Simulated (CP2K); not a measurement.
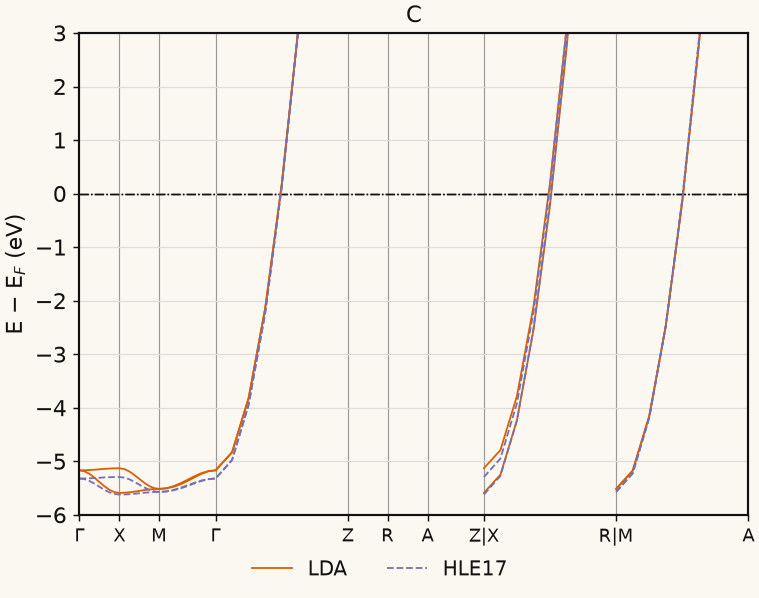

Band structures of C, space group P4/mmm, 1 atom in the cell (a = 4.255 Å, c = 1.282 Å (tetragonal axes)), by two methods on the same cell. Each is counted from its own Fermi level.

> How do the methods compare?

Both give a metal. Levels within 1 eV of the Fermi level in either run differ by 0.05 eV on average and by 0.06 eV at most (between X and R).

Settings. LDA: POTENTIAL_UZH C GTH-PBE-q4; TZVP-MOLOPT-PBE-GTH basis, no spin polarisation, no spin-orbit coupling, 6×6×20 k mesh, Fermi-Dirac smearing of 0.05 eV (CP2K 2026.2). HLE17: POTENTIAL_UZH C GTH-PBE-q4; TZVP-MOLOPT-PBE-GTH basis, no spin polarisation, no spin-orbit coupling, 6×6×20 k mesh, Fermi-Dirac smearing of 0.05 eV (CP2K 2026.2).

Bands are joined in order of energy. The cell is at 1 GPa in LDA and −11 GPa in HLE17. The potentials were made for another functional. The basis of atomic orbitals isn't converged, which shifts gaps and empty levels. The k mesh is thin for a metal, so its Fermi level is uncertain. The cell was built by a generator and needn't be a form met in nature. HLE17: the potentials were made for a functional far from this one.

Wall-clock times: LDA band structure, 5.6 s; HLE17 band structure, 12 s. They ran on one thread of Intel Xeon 6975P-C (Granite Rapids). Launch command: `OMP_NUM_THREADS=1 cp2k.psmp -i c_bands.inp -o c_bands.out`. Each time covers all that its run computed. The hosts were shared with other jobs.
